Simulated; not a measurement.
ThSi2: space group I4_1/amd (No. 141), a = 4.108 Å, b = 4.108 Å, c = 14.305 Å, α = 90.00°, β = 90.00°, γ = 90.00°. Origin: the end point of a relaxation at fixed volume with DFT r2SCAN, scalar-relativistic, plane waves, PAW. Forms under 0.4 % of the area are left out.

Estimate the growth shape by the BFDH rule (face distance proportional to 1/d, absences counted).

The forms computed, by share of the surface:

```csv
form,faces,d (Å),share of area (%)
{101},8,3.949,79.5
{004},2,3.576,20.5
```

The crystal is roughly equant (blocky). Widths along a, b and c stand as 1.00 : 1.00 : 1.06.

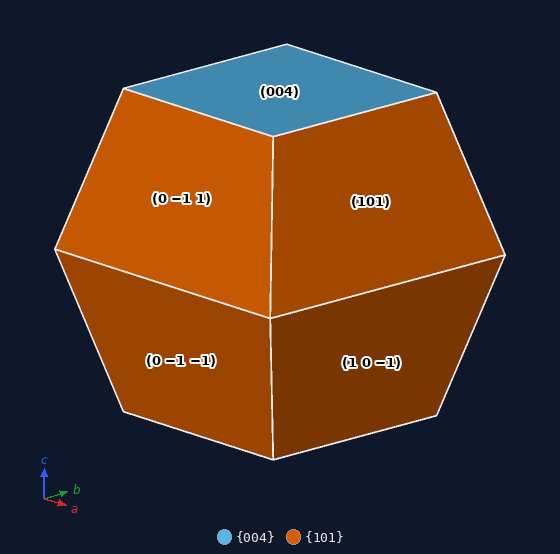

The computed shape, faces indexed. The rule is geometric and ignores bonding and growth conditions.

The r2SCAN fixed-volume relaxation behind this (6 atoms in its input) took 15 s of wall time on 8 threads (processor not recorded). The program was a development build.
